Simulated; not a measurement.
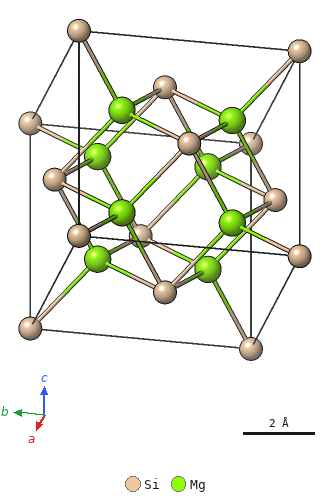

Lattice vibrations of crystalline Mg₂Si (a generated structure) at a fixed volume, space group Fm-3m (No. 225), at the zone centre. Style: ball-and-stick. Shown: the conventional cell (4 times the calculation's cell), from a free direction. Lengths and directions refer to the drawn axes.

These are results of an electronic-structure code, DFT LDA, scalar-relativistic, plane waves, PAW, not measurements. Set-up: plane-wave cutoff 420 eV; k-point mesh 12 × 12 × 12; occupations fermi dirac; smearing width 0.15 eV; no spin polarisation.

Frequencies are those without the non-analytic (LO–TO) term.

### List the optical modes.

The calculation's cell holds 3 atoms, so there are 6 optical modes, in 2 levels. The optical modes span T₂g + T₁u. No level is unstable.

```
level  symmetry  frequency (cm⁻¹)         activity
    1       T₂g               239     Raman-active
    2       T₁u               256  infrared-active
```

The modes drawn as arrows (one member of each degenerate set):

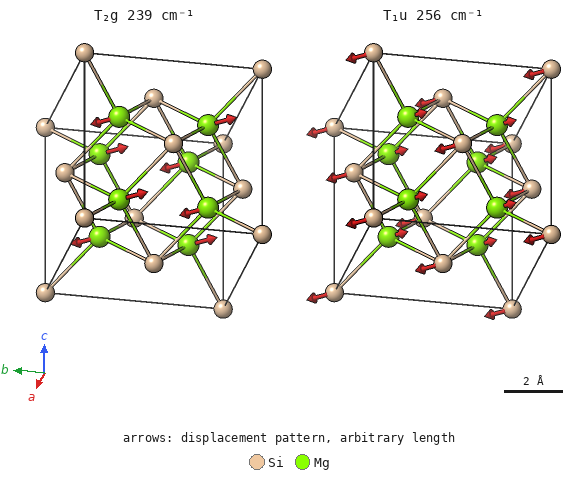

Time and hardware: the LDA phonon run behind this took 78 s of wall time on one thread (processor not recorded). Command: `dft run input.yaml --threads 1 --pin off --max-ram 1228MiB --backend cpu --events-out ev --progress --plain --runs-dir out`. The program was a development build.
